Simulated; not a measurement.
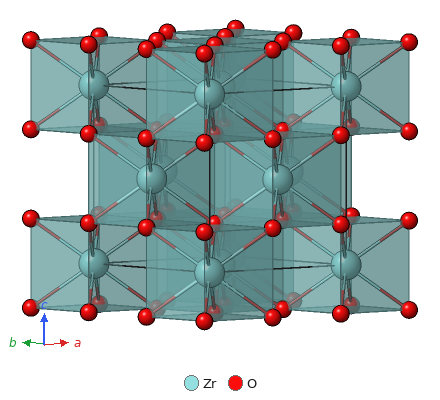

ZrO$_{2}$ (Fm-3m, No. 225): the end point of a relaxation with DFT PBEsol, scalar-relativistic, plane waves, PAW.

```
CELL_PARAMETERS angstrom
5.06404 0.00000 0.00000
0.00000 5.06404 0.00000
0.00000 0.00000 5.06404
ATOMIC_POSITIONS crystal
Zr 0.00000 0.00000 0.00000
O 0.25000 0.75000 0.75000
O 0.25000 0.25000 0.75000
Zr 0.00000 0.50000 0.50000
O 0.25000 0.25000 0.25000
O 0.25000 0.75000 0.25000
Zr 0.50000 0.00000 0.50000
O 0.75000 0.75000 0.25000
O 0.75000 0.25000 0.25000
Zr 0.50000 0.50000 0.00000
O 0.75000 0.25000 0.75000
O 0.75000 0.75000 0.75000
```

What will an integrated-DPC-like image along [110] show? Simulated as the projected potential of neutral atoms (B = 0.3 Å²) blurred by a 0.67 Å probe, the thin-sample limit of integrated differential phase contrast. The display is stretched by a gamma of 0.8; percentages refer to the linear signal.

The columns repeat on a centred rectangular net of 3.58 × 5.06 Å (plane group c2mm). The brightest columns hold 1 Zr per repeat; in falling brightness follow 1 O (about 30 %). Brightness is counted from the darkest point of the image. The closest visible columns (O and Zr) are 1.27 Å apart in projection. Along the beam the structure repeats every 3.58 Å (by the cell; the image doesn't show it).

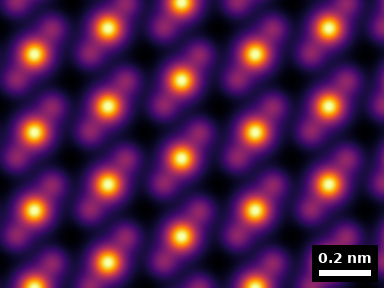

The simulated image.

The PBEsol elastic-constant run behind this (3 atoms in its input) needed 17 s on 4 threads (processor not recorded). The program was a development build.
